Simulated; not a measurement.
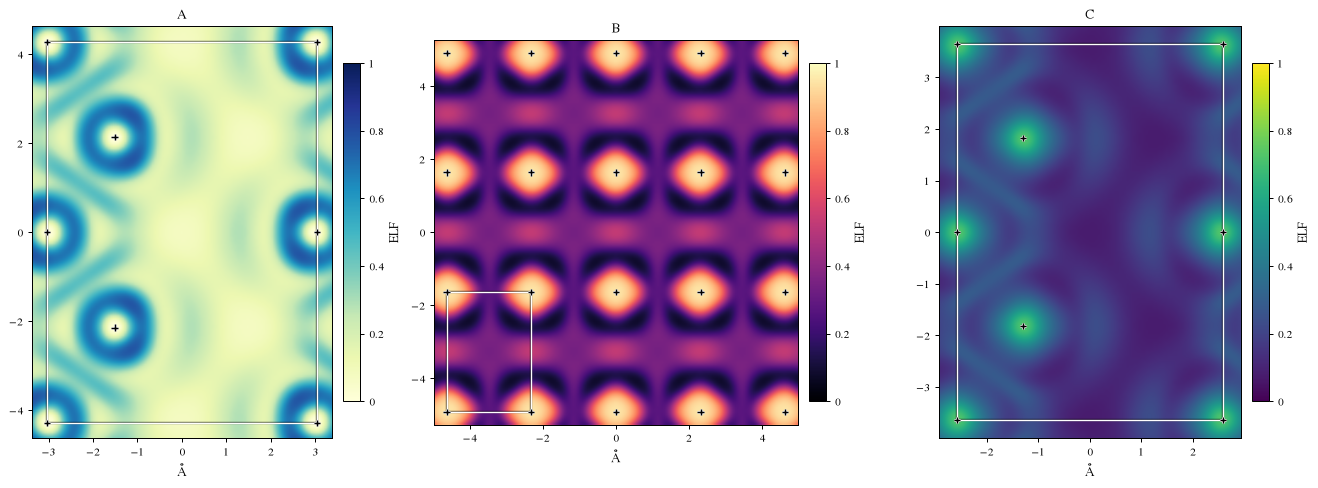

The electron localisation function of 3 systems, each on a plane through atoms (crosses mark nuclei in the plane).

Theory: DFT, r2SCAN, plane waves (500 eV) with PAW, scalar-relativistic.

System 1: Ta, the (011) plane of the conventional cell. Space group Fd-3m; set up as Ta, diamond; a generated structure, not necessarily the stable one.

```xyz
8
Lattice="6.0596 0.0000 0.0000 0.0000 6.0596 0.0000 0.0000 0.0000 6.0596" Properties=species:S:1:pos:R:3 pbc="T T T"
Ta    4.5447    1.5149    1.5149
Ta    1.5149    4.5447    1.5149
Ta    1.5149    1.5149    4.5447
Ta    4.5447    4.5447    4.5447
Ta    3.0298    0.0000    0.0000
Ta    0.0000    3.0298    0.0000
Ta    0.0000    0.0000    3.0298
Ta    3.0298    3.0298    3.0298
```

System 2: Cr, the (110) plane of the conventional cell. Space group Pm-3m; set up as Cr, simple cubic; a generated structure, not necessarily the stable one; a base cell at its own volume; the program warned that a starting moment wasn't kept; spin-polarised, but the moments vanished.

```yaml
crystal:
  lattice:
    - [2.31608, 0.00000, 0.00000]
    - [0.00000, 2.31608, 0.00000]
    - [0.00000, 0.00000, 2.31608]
  atoms:
    - { symbol: Cr, position: [0.00000, 0.00000, 0.00000] }
```

System 3: Ni, the (110) plane of the conventional cell. Space group Fd-3m; set up as Ni, diamond; a generated structure, not necessarily the stable one; changed on purpose from its base cell (volume × 1.08); computed pressure about −6 GPa in this cell; spin-polarised.

**Which map belongs to which system?**

Panel A is system 1, Ta: the plane holds Ta. Ta–Ta (2.62 Å): the ELF is about 0.45 at the midpoint. Panel B is system 2, Cr: the plane holds Cr. Cr–Cr (2.32 Å): the ELF is about 0.30 at the midpoint; no localised pair shows between them. Panel C is system 3, Ni: the plane holds Ni. Ni–Ni (2.23 Å): the ELF is about 0.30 at the midpoint (no shared electron pair shows on this line).

Cost: 3 timed runs behind this needed 19 to 45 s of wall time each, on one thread of Intel Xeon Platinum 8259CL (Skylake/Cascade Lake). Launch command: `dft run input.yaml --threads 1 --pin off --max-ram 3584MiB --backend cpu --events-out ev --progress --plain --runs-dir out`. The hosts were shared, and the program was a development build.
